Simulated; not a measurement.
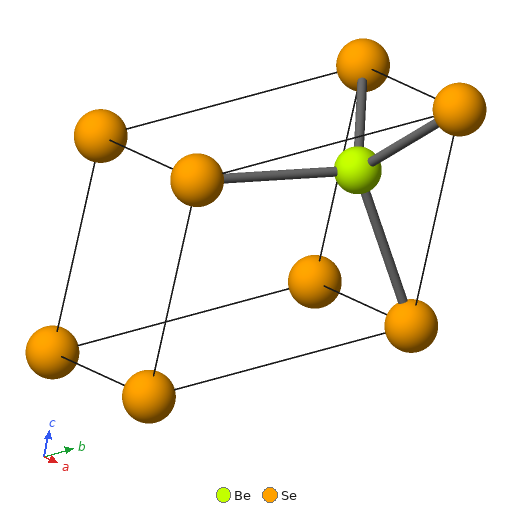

System: BeSe, space group F-43m (No. 216) (cell built by us, not taken from a database). The picture shows the cell.

Input of the run:
```
crystal:
  lattice:
    - [0.0, 2.5890116881, 2.5890116881]
    - [2.5890116881, 0.0, 2.5890116881]
    - [2.5890116881, 2.5890116881, 0.0]
  atoms:
    - { symbol: Be, position: [0.75, 0.75, 0.75] }
    - { symbol: Se, position: [0.0, 0.0, 0.0] }
basis:
  ecutwfc: 420
kpoints:
  mp_grid: { grid: [8, 8, 8] }
hamiltonian:
  xc: pbe
scf:
  occupations: { method: fixed }
output:
  forces: true
  stress: true
  eigenvalues: true
  polarization: {}
elastic:
  mode: relaxed_ion
  stencil: two_point
```

Command:
```bash
dft run input.yaml --threads 1 --pin off --max-ram 2048MiB --backend cpu --events-out ev --progress --plain --runs-dir out
```

Method: proper piezoelectric stress tensor of an insulator from Berry phases at small strains, Voigt columns xx yy zz yz xz xy, Cartesian axes of the cell vectors; plane waves with PAW datasets, Γ-centred k mesh. Level: PBE, no spin polarisation.

```tsv
setting	value
wave cutoff	420 eV
k mesh	8×8×8
occupations	fixed
pressure	0 GPa
ions	relaxed
strain amplitude	0.002
```

Describe the result: the piezoelectric tensor e in Voigt notation.

The largest components, equal in size at 0.260 C/m², are e14, e25 and e36. Three components exceed 1 % of the largest: e14 = −0.260, e25 = −0.260, e36 = −0.260 C/m².

```csv
,xx,yy,zz,yz,xz,xy
x,0.000,0.000,0.000,-0.260,0.000,0.000
y,0.000,0.000,0.000,0.000,-0.260,0.000
z,0.000,0.000,0.000,0.000,0.000,-0.260
```

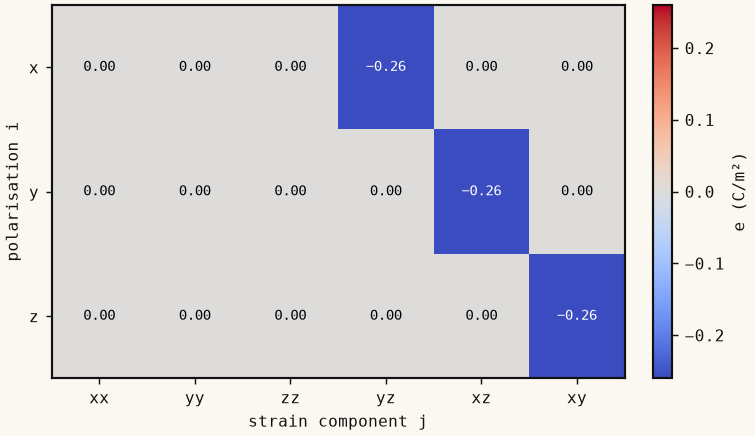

Time and hardware: the PBE elastic-constant run behind this (2 atoms in its input) took 25 s (wall time) on one thread of Intel Xeon 6975P-C (Granite Rapids), with a peak memory of 0.47 GiB. The host was shared with other jobs. The program was a development build.
